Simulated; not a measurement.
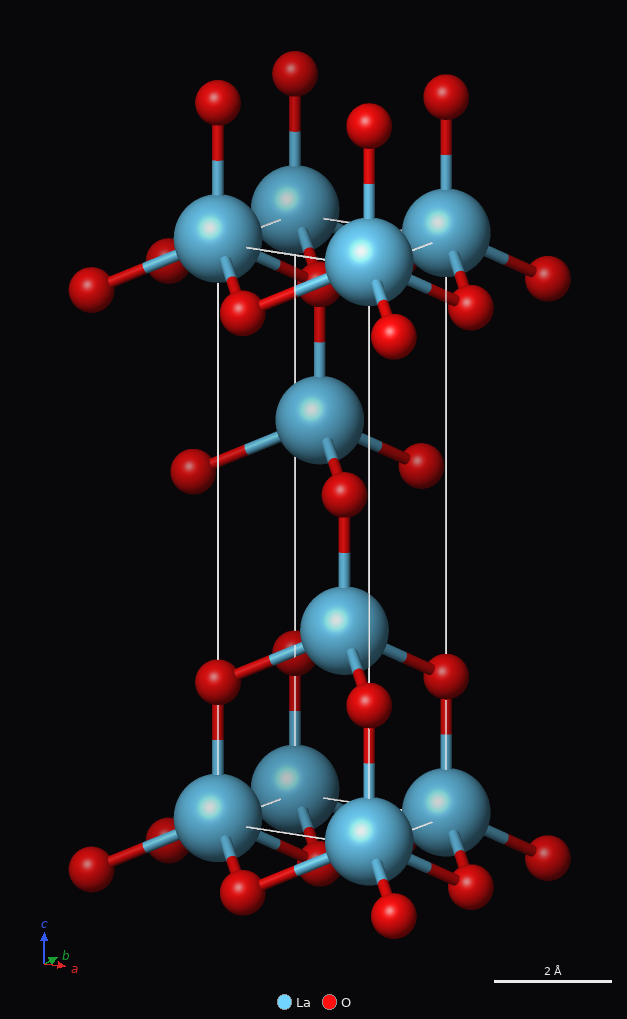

Crystal structure, ball-and-stick style, seen slightly off an axis. The outline marks the conventional unit cell. A few atoms beyond the faces are included. Cell: a = 3.97 Å, b = 3.97 Å, c = 10.00 Å, α = 90.00°, β = 90.00°, γ = 120.00°.

Its origin is a structure type filled with these elements by a generator (whether the compound takes this form wasn't checked). Earlier steps of the study may have refined or changed the cell and positions. An electronic-structure calculation with the program was run on it.

In words:

Answer. Formula: LaO. The structure has R3m (No. 160) symmetry and a rhombohedral (trigonal R) lattice. One cell contains 3 La, 3 O, 6 atoms in all. Each La has four O in a distorted tetrahedral arrangement at about 2.3 to 2.5 Å. Around each O lie four La in a distorted tetrahedral arrangement at about 2.3 to 2.5 Å. The bonds build a three-dimensional framework.

Method used: DFT PBE, scalar-relativistic, plane waves, PAW. It ran with plane-wave cutoff 420 eV, k-points about 0.11 Å⁻¹ apart, Gaussian smearing of 0.1 eV, no spin polarisation.

What is the band gap, if any?

Answer. A metal: bands cross the Fermi level.

Predict the Bader charges.

Answer. La +1.43 e; O -1.41 e.

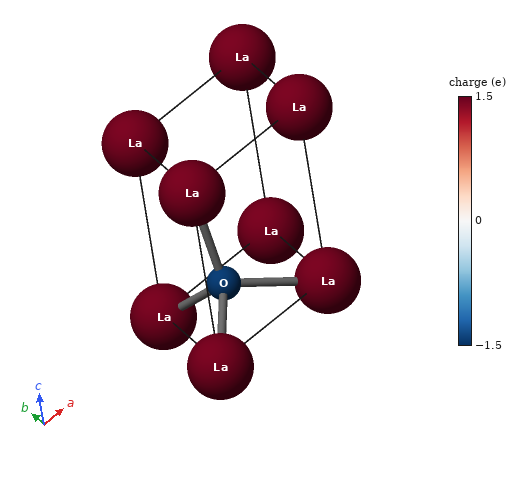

The atoms coloured by those charges. The run's cell of 2 atoms is drawn in a reduced setting, so axes and origin can differ from the first picture.

Are forces and stress small enough to call this relaxed?

Answer. Yes. All forces vanish to within 0.01 eV/Å. The pressure is 0.0 GPa, close to zero.

Run time: the PBE single point behind this (2 atoms in its input) needed 1.8 min on one thread of Arm Neoverse V1, with a peak memory of 0.72 GiB. The command was `dft run input.yaml --threads 1 --pin off --max-ram 2048MiB --backend cpu --events-out ev --progress --plain --runs-dir out`. The host was shared with other jobs. The program was a development build.
